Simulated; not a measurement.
**Geometry relaxation, with input and output: In**

The run: geometry relaxation of In (6 atoms in the cell). Method and program: DFT PBE, scalar-relativistic, plane waves, PAW, no spin polarisation.

The structure was made by a generator, so it may or may not be a known phase. Figures and captions count atoms from 1; the log counts them from 0 in places.

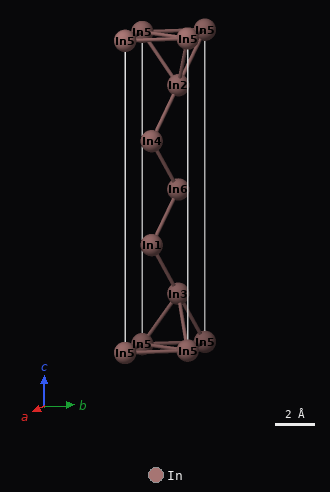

*The input geometry (ball-and-stick view of the cell of the calculation, seen slightly off an axis; atoms are numbered from 1 in the order of the input).*

**Results in brief**

| quantity | value |
| --- | --- |
| outcome | converged |
| space group (tolerance 0.01 Å) | P-6m2 (187) |
| electrons treated | 78 |
| free energy | −33587.0506 eV |
| Fermi energy | 9.513 eV |
| gap on the k-point mesh | none (metallic) |
| pressure | 0.00 GPa |
| final volume | 165.54 Å³ |
| largest force (length of the vector) at the end | 0.002 eV/Å |
| final cell | a = 3.396 Å, b = 3.396 Å, c = 16.577 Å, α = 90.00°, β = 90.00°, γ = 120.00° |
| hardware | 4 threads of Arm Neoverse V2, 24 GiB of memory available, shared host |
| wall time | 18 s (CPU time 72 s) |
| peak memory | 0.64 GiB |

**Input file**
```yaml
crystal:
  lattice:
    - [3.3957848, 0.0, 0.0]
    - [-1.6978924, 2.9408359, 0.0]
    - [0.0, 0.0, 16.5767957]
  atoms:
    - { symbol: In, position: [0.6666667, 0.3333333, 0.333508] }
    - { symbol: In, position: [0.3333333, 0.6666667, 0.833961] }
    - { symbol: In, position: [0.3333333, 0.6666667, 0.166039] }
    - { symbol: In, position: [0.6666667, 0.3333333, 0.666492] }
    - { symbol: In, position: [0.0, 0.0, 0.0] }
    - { symbol: In, position: [0.3333333, 0.6666667, 0.5] }
basis:
  ecutwfc: 420
kpoints:
  mp_grid: { grid: [12, 12, 4] }
hamiltonian:
  xc: pbe
scf:
  occupations: { method: gaussian, width: 0.1 }
output:
  forces: true
  stress: true
  eigenvalues: true
  write_density: true
  write_potential: true
  elf: true
  volumetric_format: npy
relax:
  adjacent_minimum: "off"
  f_tol: 0.01
  max_steps: 80
  cell: { stress_tol: 0.05 }
```

Run as:
```bash
dft run input.yaml --threads 4 --pin off --max-ram 8192MiB --backend cpu --events-out ev --progress --plain --runs-dir out
```

**Log**
```
Engine: dft, aarch64-unknown-linux-gnu
Pseudopotentials: kind: paw
Pseudopotential: In, paw, valence charge 13, recommended cutoff 420 eV (normal), In.paw
Functional definition: PBE
  parameter kappa = 0.804
  parameter beta = 0.06672455060314922
  exchange = pbe_x(kappa = kappa, mu = beta*pi^2/3)
  correlation = pbe_c(beta = beta)
Crystal: 6 atoms, lattice volume = 165.543 Å³
Basis set: ecut = 420 eV, 3247 PW (Γ), exchange–correlation on 48×48×240 points (8 copies of the dense FFT grid, shifted against one another)
Bands: 47, of which v1, the nominal top of the filled ones, is band 39 counted from 1 (38 counted from 0)
Symmetry: 12 space group operations
Space group: P-6m2 (ITA 187), of the structure as read, at distance tolerance 5.5e-5 Å
k-points: 57 of 576 (time reversal used)
Non-local potential: In, projectors of the file, l = 0: 2, l = 1: 2, l = 2: 2, l = 3: 2
PAW form: soft (Blöchl's): semilocal exchange-correlation on the pseudo side does not see the compensation charge
PAW one-centre angular grid: In, 590 points (default); XC on 64 Gauss nodes
Initial density: superposition of atomic densities (neutral atoms: chi_scale 0, normalization atom), corrected by the library's trained network
Initial wavefunctions: pseudopotential atomic-orbital guess
Functional: x = pbe(κ = 0.804, μ = 0.2195149727645171), c = pbe(β = 0.06672455060314922)
SCF iter   1: F=—  HF=-33587.057067 eV  |F-HF|=—  |Δ(HF+E_count)|=         —  Δρ=1.36e-3  dr2=2.69e-3  ethr=1.77e-3  ⟨swp⟩=6.8  Hψ=10198  notcnv=0  defer=3
preconditioner: auto → Kerker (q_TF=auto, 2.407 Å⁻¹)  [metal: Δε(μ)=0.030 eV  Ē_g=14.824 eV  σ=0.100 eV  W_gap=0.17  n_scr=42 (ndim 8)  ℏωp=25.5 eV  f_vac=0.000  D(μ)=2.76/eV (n_scr^D=8)]
SCF iter   2: F=—  HF=-33587.050713 eV  |F-HF|=—  |Δ(HF+E_count)|=   6.35e-3  Δρ=6.01e-4  dr2=1.28e-3  ethr=3.45e-6  ⟨swp⟩=2.0  Hψ=5306  notcnv=0  defer=4
SCF iter   3: F=—  HF=-33587.050609 eV  |F-HF|=—  |Δ(HF+E_count)|=   1.04e-4  Δρ=3.88e-4  dr2=4.02e-4  ethr=1.64e-6  ⟨swp⟩=2.1  Hψ=4779  notcnv=0  defer=4
SCF iter   4: F=—  HF=-33587.050626 eV  |F-HF|=—  |Δ(HF+E_count)|=   1.69e-5  Δρ=1.60e-4  dr2=3.73e-5  ethr=5.16e-7  ⟨swp⟩=2.1  Hψ=3072  notcnv=0  defer=4
SCF iter   5: F=—  HF=-33587.050563 eV  |F-HF|=—  |Δ(HF+E_count)|=   6.35e-5  Δρ=1.42e-5  dr2=3.69e-7  ethr=4.78e-8  ⟨swp⟩=2.0  Hψ=4773  notcnv=0  defer=4
SCF iter   6: F=-33587.050563 eV  HF=-33587.050563 eV  |F-HF|=2.25e-8  |Δ(HF+E_count)|=   1.84e-7  Δρ=5.24e-6  dr2=5.07e-8  ethr=1.28e-10  ⟨swp⟩=12.5  Hψ=18161  notcnv=0
SCF 1 converged in 6 iterations: F = -33587.050563 eV  dr2 = 5.07e-8
  greatest PAW one-centre occupation: 0.982 electrons in one spin orbital (limit 2), on the In atom at site 2 (counted from 0), in its partial waves of l = 2
relax step   1: F+E_penalty+E_count = -33587.05056297 eV  Δ(F+E_penalty+E_count) = +0.000e0 eV  max|allowed force component| = 2.091e-3 eV/Å  Δτ_max = 0.0000 Å  P = -0.004 GPa  Ω = 165.543 Å³  (6 SCF iters, dr2 threshold 1.00e-7 eV, accepted)
Initial density: handed on by an earlier stage of this run
Initial wavefunctions: pseudopotential atomic-orbital guess (no wavefunctions were taken with the density)
iter 1 solved again at ethr=4.99e-7 eV; its pass at ethr=3.10e-3 eV (dr2=3.90e-4 eV) is discarded
SCF iter   1: F=—  HF=-33587.050610 eV  |F-HF|=—  |Δ(HF+E_count)|=         —  Δρ=6.81e-6  dr2=6.43e-8  ethr=4.99e-7  ⟨swp⟩=2.6  Hψ=15670  notcnv=0
eigensolver tolerance schedule: the retry pair's looser diagonalisation over-reported the residual by 6058.28 of it (diagonalisation noise at 40.81 of the residual, at the tolerance the schedule requests for it); recorded, not acted on — ethr = c·dr2/N_el stays at c = 1.0e-1
preconditioner: auto → Kerker (q_TF=auto, 2.407 Å⁻¹)  [metal: Δε(μ)=0.027 eV  Ē_g=14.834 eV  σ=0.100 eV  W_gap=0.15  n_scr=42 (ndim 8)  ℏωp=25.5 eV  f_vac=0.000  D(μ)=2.77/eV (n_scr^D=8)]
SCF iter   2: F=—  HF=-33587.050563 eV  |F-HF|=—  |Δ(HF+E_count)|=   4.70e-5  Δρ=2.53e-6  dr2=2.07e-8  ethr=8.24e-11  ⟨swp⟩=3.7  Hψ=7146  notcnv=0
SCF iter   3: F=—  HF=-33587.050563 eV  |F-HF|=—  |Δ(HF+E_count)|=   1.10e-9  Δρ=1.60e-6  dr2=9.13e-9  ethr=2.65e-11  ⟨swp⟩=1.0  Hψ=2679  notcnv=0
SCF iter   4: F=—  HF=-33587.050563 eV  |F-HF|=—  |Δ(HF+E_count)|=  9.09e-10  Δρ=3.27e-7  dr2=6.48e-10  ethr=1.17e-11  ⟨swp⟩=1.9  Hψ=2912  notcnv=0
SCF iter   5: F=—  HF=-33587.050563 eV  |F-HF|=—  |Δ(HF+E_count)|=  3.64e-11  Δρ=1.14e-7  dr2=6.76e-11  ethr=1.00e-12  ⟨swp⟩=1.8  Hψ=2910  notcnv=0
SCF iter   6: F=-33587.050563 eV  HF=-33587.050563 eV  |F-HF|=7.28e-12  |Δ(HF+E_count)|=    0.00e0  Δρ=3.89e-8  dr2=1.79e-12  ethr=1.00e-12  ⟨swp⟩=6.3  Hψ=12150  notcnv=0
SCF 2 converged in 6 iterations: F = -33587.050563 eV  dr2 = 1.79e-12
relax step   2: F+E_penalty+E_count = -33587.05056299 eV  Δ(F+E_penalty+E_count) = -1.970e-8 eV  max|allowed force component| = 2.069e-3 eV/Å  Δτ_max = 0.0000 Å  P = -0.004 GPa  Ω = 165.543 Å³  stress off target by 1.26e-2 GPa  SCF on the basis re-selected at this cell (its energy is not comparable with the rows above)  (6 SCF iters)
```

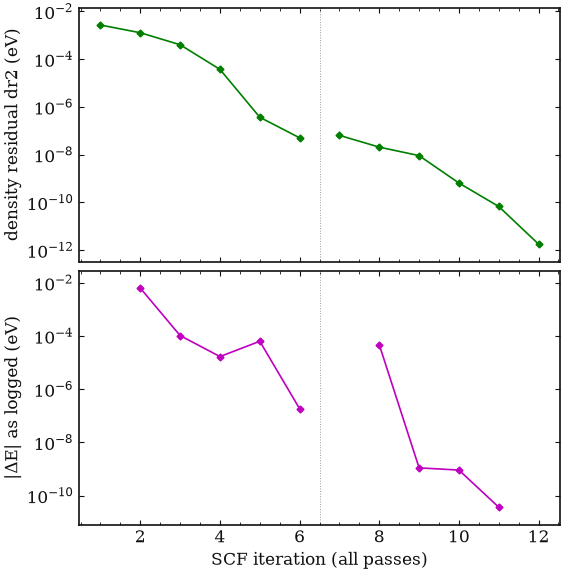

*Convergence of the self-consistent field: density residual dr2 and size of the energy change against the SCF iteration. The dotted lines part the SCF passes of the relaxation: geometry steps, rejected trials and re-solves on a re-selected basis.*

The passes take 6 and 6 iterations.

```
basis re-selected at this cell: Δ(F+E_penalty+E_count) = -1.970e-8 eV, ΔP = +0.000 GPa vs the last step (what re-selecting the basis moved, of the pressure what is left beyond the Pulay correction that the steps carried, after the strain that the cell walked since its last selection, with what the two solves' SCF thresholds leave and, on support functions, any second-order correction that the steps lacked; it is no measure of the basis error at this ecutwfc). This SCF's stress stands 1.26e-2 GPa from its target on what of the cell is left free (relax.cell.stress_tol is 5.00e-2 GPa) and its largest allowed force component is 2.07e-3 eV/Å (relax.f_tol is 1.00e-2 eV/Å): within both
SCF converged after 6 iterations
Free energy (F): -33587.050563 eV
Harris-Foulkes:  -33587.050563 eV  (|F-HF|=7.28e-12)
Internal energy: -33587.036712 eV  (E = F + TS)
E sigma→0 (E₀):  -33587.043638 eV
Entropy (-TS):   -0.013851 eV (-2.308 meV/atom)
Fermi energy:    9.513145 eV
--- Per-component energies (eV) ---
  E_band       = -192.611371
  E_kinetic    = 1444.712230
  E_local      = -6643.469664  (includes V_loc(G=0)·N_el)
  E_nonlocal   = 2196.139075
  E_hartree    = 2600.035967
  E_xc         = -1294.889598
  E_vxc        = -598.230956  (∫ρ·V_xc dr)
  E_paw        = -24911.650491  (= ΣΔE_a)
  E_vpaw       = -1791.834057  (= ΣTr[D̂ρ^β])
  E_aug_tail   = 0.000152  (compensation charges beyond the density's cutoff)
  E_ewald      = -6977.914383
  E_smearing   = -0.013851  (= −TS)
  E_closure    = 0.000000  (closes the sum)
  Σ components = -33587.050563   (vs F -33587.050563, Δ=0.00e0)
--- Forces (eV/Å), atoms counted from 1 ---
  atom   1  In     0.00000000     0.00000000     0.00162312
  atom   2  In     0.00000000     0.00000000     0.00206922
  atom   3  In     0.00000000     0.00000000    -0.00206922
  atom   4  In    -0.00000000     0.00000000    -0.00162312
  atom   5  In     0.00000000    -0.00000000     0.00000000
  atom   6  In    -0.00000000    -0.00000000     0.00000000
  max |Σ_I F_I| component: 4.63e-17 eV/Å
--- Stress (GPa, compression-positive) ---
       -0.012246       0.000000       0.000000
        0.000000      -0.012246       0.000000
        0.000000       0.000000       0.012622
  P = ⅓ Tr σ = -0.0040 GPa (-0.040 kbar)
--- Band table (eV; the first three rows and the last of 57) ---
  k-point 0: bands = ["-5.1028", "-5.0847", "-5.0844", "-5.0591", "-5.0545", "-5.0497", "-5.0488", "-5.0488", "-5.0443", "-5.0443", "-5.0388", "-5.0388", "-5.0359", "-5.0359", "-5.0184", "-5.0184", "-5.0099", "-5.0099", "-4.9401", "-4.9401", "-4.8979", "-4.8979", "-4.8855", "-4.8855", "-4.8158", "-4.8158", "-4.8137", "-4.8137", "-4.7779", "-4.7779", "0.3445", "0.9227", "0.9462", "2.7192", "2.7474", "5.2746", "6.3913", "10.0808", "10.1050", "15.2430", "15.2916", "17.4843", "17.4843", "17.8994", "17.8994", "17.9520", "17.9520"]
  k-point 1: bands = ["-5.1015", "-5.0917", "-5.0772", "-5.0620", "-5.0529", "-5.0513", "-5.0513", "-5.0500", "-5.0434", "-5.0434", "-5.0394", "-5.0394", "-5.0297", "-5.0297", "-5.0210", "-5.0210", "-5.0122", "-5.0122", "-4.9363", "-4.9363", "-4.9095", "-4.9095", "-4.8722", "-4.8722", "-4.8321", "-4.8321", "-4.8001", "-4.8001", "-4.7801", "-4.7801", "0.3811", "0.6751", "1.2698", "2.1695", "3.3694", "4.7985", "6.9403", "8.9508", "11.3032", "13.8993", "16.6584", "17.5133", "17.5133", "17.7384", "17.7384", "18.1483", "18.1483"]
  k-point 2: bands = ["-5.0983", "-5.0969", "-5.0725", "-5.0654", "-5.0525", "-5.0525", "-5.0516", "-5.0505", "-5.0455", "-5.0455", "-5.0344", "-5.0344", "-5.0269", "-5.0269", "-5.0227", "-5.0227", "-5.0157", "-5.0157", "-4.9296", "-4.9296", "-4.9197", "-4.9197", "-4.8578", "-4.8578", "-4.8464", "-4.8464", "-4.7916", "-4.7916", "-4.7843", "-4.7843", "0.4866", "0.4955", "1.6783", "1.6845", "4.0627", "4.0757", "7.8847", "7.8912", "12.5724", "12.5765", "17.5905", "17.5905", "17.6086", "17.6086", "18.0181", "18.0324", "18.3514"]
  k-point 56: bands = ["-5.1422", "-5.1228", "-5.0939", "-5.0813", "-5.0685", "-5.0485", "-5.0435", "-5.0429", "-4.9944", "-4.9855", "-4.9514", "-4.9480", "-4.9465", "-4.9440", "-4.9437", "-4.9258", "-4.9231", "-4.9161", "-4.8994", "-4.8891", "-4.8864", "-4.8814", "-4.8586", "-4.8345", "-4.8015", "-4.7997", "-4.7862", "-4.7855", "-4.7780", "-4.7725", "6.2940", "6.3033", "6.3185", "6.4766", "6.6823", "7.0002", "7.9182", "8.2653", "8.3691", "8.4958", "8.8131", "8.8412", "10.1260", "10.1314", "10.5276", "10.6244", "10.9290"]
--- Relaxed structure (1 steps of the walk, 1 accepted, 1 SCFs on fresh bases) ---
  F+E_penalty+E_count = -33587.05056299 eV   max|allowed force component| = 2.069e-3 eV/Å   (the final SCF, on the basis selected at the relaxed cell)
  cell:  # Å, volume = 165.5433 Å³
    - [3.395784798507515, 0.0, 0.0]
    - [-1.6978923992537576, 2.94083590129253, 0.0]
    - [0.0, 0.0, 16.5767957]
  atoms:
    - { symbol: In, position: [0.6666666666666666, 0.3333333333333333, 0.333508] }
    - { symbol: In, position: [0.3333333333333333, 0.6666666666666666, 0.8339610000000001] }
    - { symbol: In, position: [0.3333333333333333, 0.6666666666666666, 0.166039] }
    - { symbol: In, position: [0.6666666666666666, 0.3333333333333333, 0.666492] }
    - { symbol: In, position: [6.1679053247261545e-18, -2.4671622953265834e-17, 0.0] }
    - { symbol: In, position: [0.3333333333333333, 0.6666666666666666, 0.5] }
```

**Trajectory as extended XYZ (Å, eV, eV/Å), 2 frames, from step=1 to step=2**
```
6
Lattice="3.3958 0.0000 0.0000 -1.6979 2.9408 0.0000 0.0000 0.0000 16.5768" Properties=species:S:1:pos:R:3:forces:R:3 step=1 energy=-33587.05056 pressure_GPa=-0.00
In    1.6979    0.9803    5.5285    0.0000   0.0000   0.0016
In    0.0000    1.9606   13.8244    0.0000   0.0000   0.0021
In    0.0000    1.9606    2.7524    0.0000   0.0000  -0.0021
In    1.6979    0.9803   11.0483    0.0000   0.0000  -0.0016
In    0.0000    0.0000    0.0000    0.0000   0.0000   0.0000
In    0.0000    1.9606    8.2884    0.0000   0.0000   0.0000
6
Lattice="3.3958 0.0000 0.0000 -1.6979 2.9408 0.0000 0.0000 0.0000 16.5768" Properties=species:S:1:pos:R:3:forces:R:3 step=2 energy=-33587.05056 pressure_GPa=-0.00
In    1.6979    0.9803    5.5285    0.0000   0.0000   0.0016
In    0.0000    1.9606   13.8244    0.0000   0.0000   0.0021
In    0.0000    1.9606    2.7524    0.0000   0.0000  -0.0021
In    1.6979    0.9803   11.0483    0.0000   0.0000  -0.0016
In    0.0000    0.0000    0.0000    0.0000   0.0000   0.0000
In    0.0000    1.9606    8.2884    0.0000   0.0000   0.0000
```

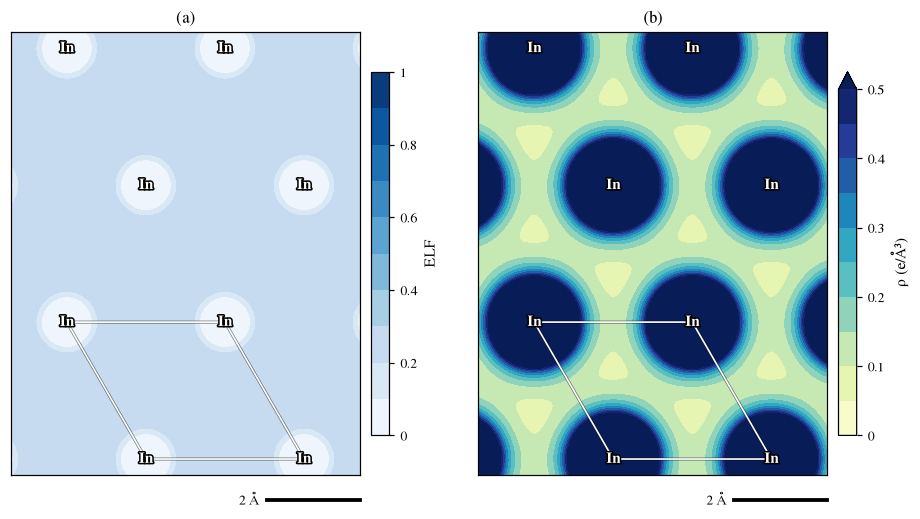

*(a) ELF; (b) valence pseudo-density on the (001) plane of the conventional cell.*

The section cuts through In sites. In–In (3.40 Å): the density is about 0.12 e/Å³ at the midpoint; the ELF is about 0.25 at the midpoint (no shared electron pair). Away from the nuclei the density in this plane falls to 0.09 e/Å³ at its lowest. The plotted fields are those of the smooth pseudo-waves, so they aren't physical inside the PAW spheres.

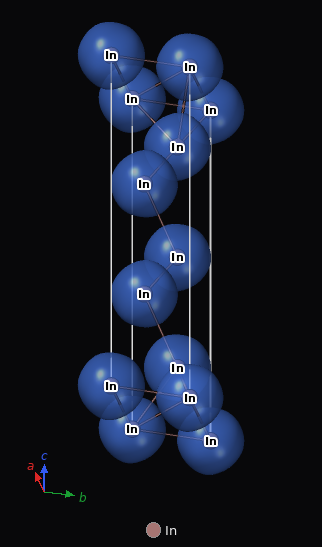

*Isosurface of the valence electron density at 0.15 e/Å³ (blue), seen at an oblique angle. Sticks mark near contacts. The outline is the cell set on symmetry axes.*

At this value the density breaks into separate islands; it holds about 85 % of the electrons treated as valence (semicore included). It is pinched off along the In–In (3.38 Å) contacts. On the grid the lowest density along these lines, outside the cores, is 0.12 e/Å³ (In–In, 3.38 Å).
